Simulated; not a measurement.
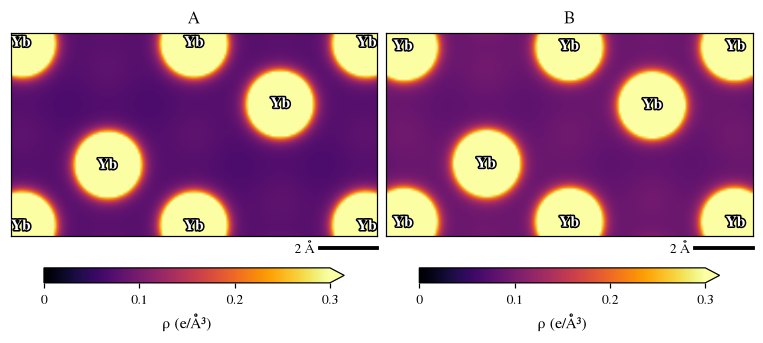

Yb. The valence charge density (pseudo) of two cells that differ in size, on the (110) plane of each (indices in the axes of the calculation cell), at one length scale and on one colour scale; one has 31.2 and the other 35.1 Å³ an atom.

All numbers below come from DFT, PBEsol, plane waves (420 eV) with PAW, scalar-relativistic.

The density is the valence pseudo-density of a PAW calculation; it isn't the true density close to the nuclei.

The larger cell:

```cif
data_structure
_symmetry_space_group_name_H-M 'P 1'
_symmetry_Int_Tables_number 1
_cell_length_a 3.6769
_cell_length_b 3.6769
_cell_length_c 12.0033
_cell_angle_alpha 90.000
_cell_angle_beta 90.000
_cell_angle_gamma 120.000
_cell_volume 140.54
loop_
_atom_site_label
_atom_site_type_symbol
_atom_site_fract_x
_atom_site_fract_y
_atom_site_fract_z
_atom_site_occupancy
Yb1 Yb 0.00000 0.00000 0.00000 1
Yb2 Yb 0.00000 0.00000 0.50000 1
Yb3 Yb 0.33333 0.66667 0.25000 1
Yb4 Yb 0.66667 0.33333 0.75000 1
```

The smaller cell: a = 3.535 Å, b = 3.535 Å, c = 11.541 Å, α = 90.00°, β = 90.00°, γ = 120.00°.

Which panel shows the smaller cell, and what does the compression change?

Panel B is the smaller cell, by 11 % in volume. From the larger cell to the smaller, the shortest Yb–Yb contact goes from 3.68 to 3.53 Å, and the density at its midpoint from 0.08 to 0.09 e/Å³; the pressure goes from −1.4 to 0.9 GPa.

Time and hardware: of two timed runs behind this (PBEsol equation of state; inputs of 4 atoms), the shorter took 9.4 s of wall time and the longer 9.6 s, on 2 threads of Intel Xeon Platinum 8488C (Sapphire Rapids). Launch command: `dft run input.yaml --threads 2 --pin off --max-ram 5120MiB --backend cpu --events-out ev --progress --plain --runs-dir out`. The hosts were shared with other jobs. The program was a development build.
